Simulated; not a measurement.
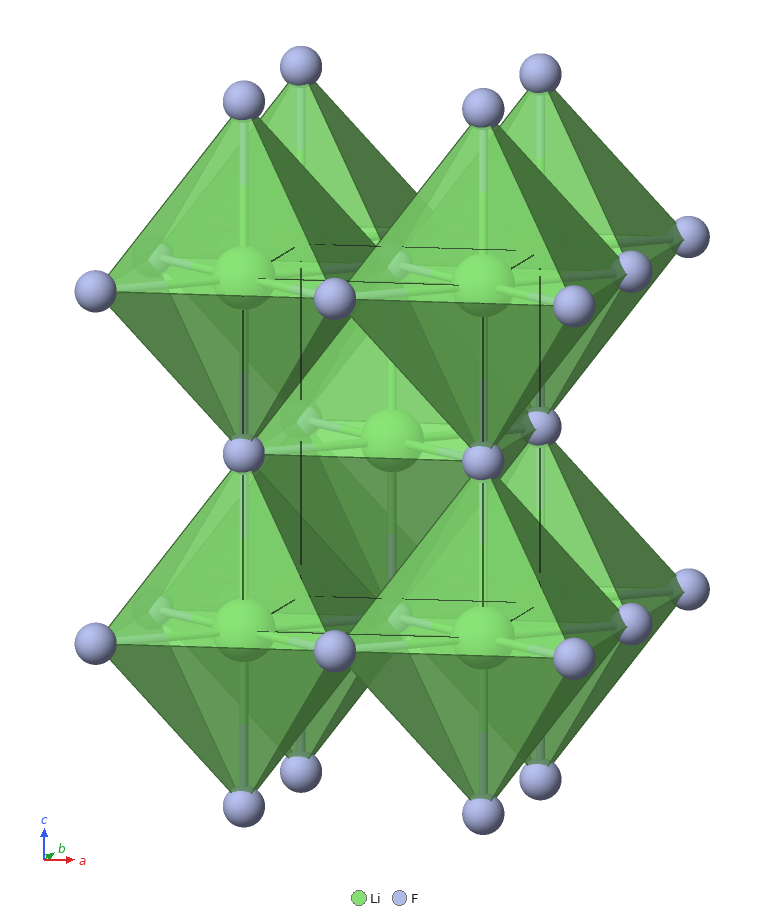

An orthographic polyhedral view of the structure, slightly off an axis. Thin lines show the conventional unit cell, with boundary atoms drawn in all their periodic places. A few atoms beyond the faces are included.

LiF, space group Immm (No. 71), a = 2.752 Å, b = 2.890 Å, c = 3.990 Å, α = 90.00°, β = 90.00°, γ = 90.00°. It goes back to a structure type filled with these elements by a generator (whether the compound takes this form wasn't checked). The cell was then strained or its atoms displaced on purpose. It was run through an electronic-structure code as a DFT input.

This one geometry was computed with an electronic-structure code (DFT, plane waves, PAW) at three levels of theory: HSE06, r2SCAN and PBE. It was relaxed with r2SCAN and then strained.

Which level gives the highest pressure at this volume, and what does that say about its equilibrium volume?

Answer. Highest: PBE (4.5 GPa), which points to the largest equilibrium volume. Lowest, with the smallest volume: r2SCAN (0.1 GPa). Levels within 0.5 GPa of each other can't be told apart.

How does the band gap change with the level of theory?

Answer. PBE: a gap of 9.20 eV, direct; r2SCAN: a gap of 10.18 eV, direct; HSE06: a gap of 11.53 eV, direct.

Collect the results in a table.

Answer.
| level | cutoff (eV) | k-mesh of the run's cell | gap (eV) | pressure (GPa) |
| --- | --- | --- | --- | --- |
| HSE06 | 420 | 8×8×8 | 11.53 | 1.3 |
| r2SCAN | 500 | 10×10×10 | 10.18 | 0.1 |
| PBE | 420 | 10×10×10 | 9.20 | 4.5 |

Gaps are taken on the k-mesh, the band path or extra points of each run.

Wall time of the runs with 2 atoms in the input: PBE single point, 0.76 s; r2SCAN single point, 1.6 s; HSE06 single point, 15 s. They ran on 4 threads (processor not recorded). This isn't a like-for-like benchmark. The program was a development build.
